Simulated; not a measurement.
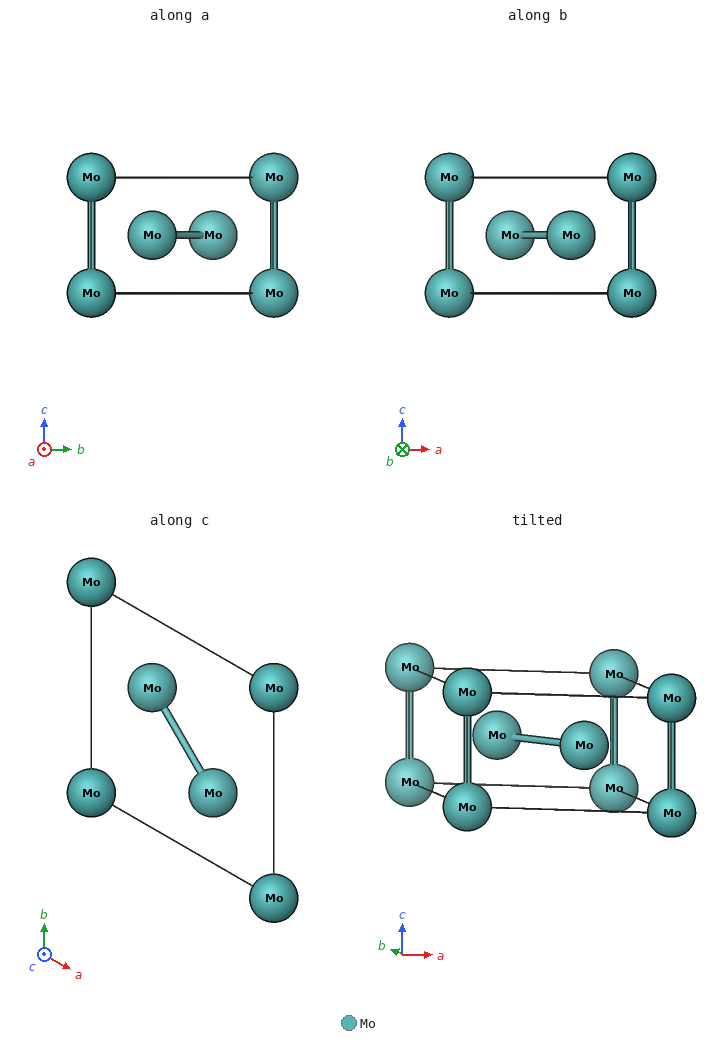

Ball-and-stick representation of a periodic structure, projected along the a axis, along the b axis, along the c axis and slightly off an axis. Lines trace the edges of the conventional unit cell.

Lattice parameters: a = 4.489 Å, b = 4.489 Å, c = 2.464 Å, α = 90.00°, β = 90.00°, γ = 120.00°. Put a along x and b in the xy plane.

**From the views, write a POSCAR file.**

```
Mo
1.0
     4.489    0.000    0.000
    -2.244    3.887    0.000
     0.000    0.000    2.464
Mo
3
Direct
  0.0000 0.0000 0.0000
  0.3333 0.6667 0.5000
  0.6667 0.3333 0.5000
```

Starting structure: a structure type filled with this element by a generator (whether the element takes this form wasn't checked). Earlier steps of the study may have refined or changed the cell and positions. The program was used for an electronic-structure calculation on it.

At this level of theory the cell isn't at rest (compressed, at 38 GPa), so its distances can differ from those at equilibrium, the more so the softer the solid.

Cost: the revPBE equation of state behind this (3 atoms in its input) took 2.6 s (wall time) on 2 threads (processor not recorded). The program was a development build.
